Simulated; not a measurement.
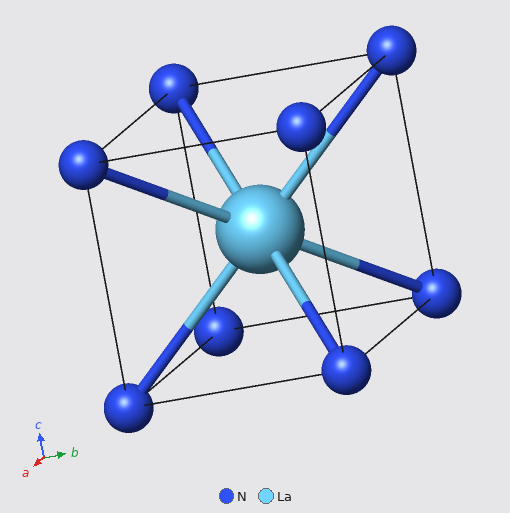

Structure drawing (ball-and-stick), viewed slightly off an axis. The parallelepiped is the simulation cell.

```
CELL_PARAMETERS angstrom
0.00000 2.60009 2.60009
2.60009 0.00000 2.60009
2.60009 2.60009 0.00000
ATOMIC_POSITIONS crystal
N 0.00000 0.00000 0.00000
La 0.50000 0.50000 0.50000
```

Method used: DFT, PAW plane waves, PBE. It ran with a basis cut at 420 eV, an 11×11×11 k-point mesh, Fermi-Dirac smearing of 0.075 eV, no spin polarisation.

Q: How are the electrons shared out in a Bader analysis?

A: La +1.71 e; N -1.71 e.

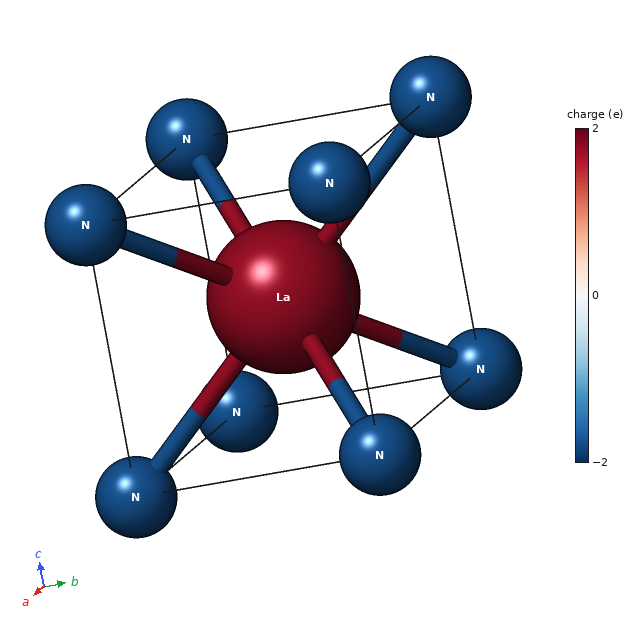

The atoms coloured by those charges.

Where the cell comes from: a generated cell, made by putting these elements into a known structure type (the compound may or may not exist in this form). No relaxation was applied. An electronic-structure calculation with the program was run on it.

At this level of theory the cell isn't at rest (compressed, at 9 GPa), so its distances can differ from those at equilibrium, the more so the softer the solid.

Timing: the run behind this (2 atoms in its input) took 7.6 s of wall time on one thread (processor not recorded). The program was a development build.
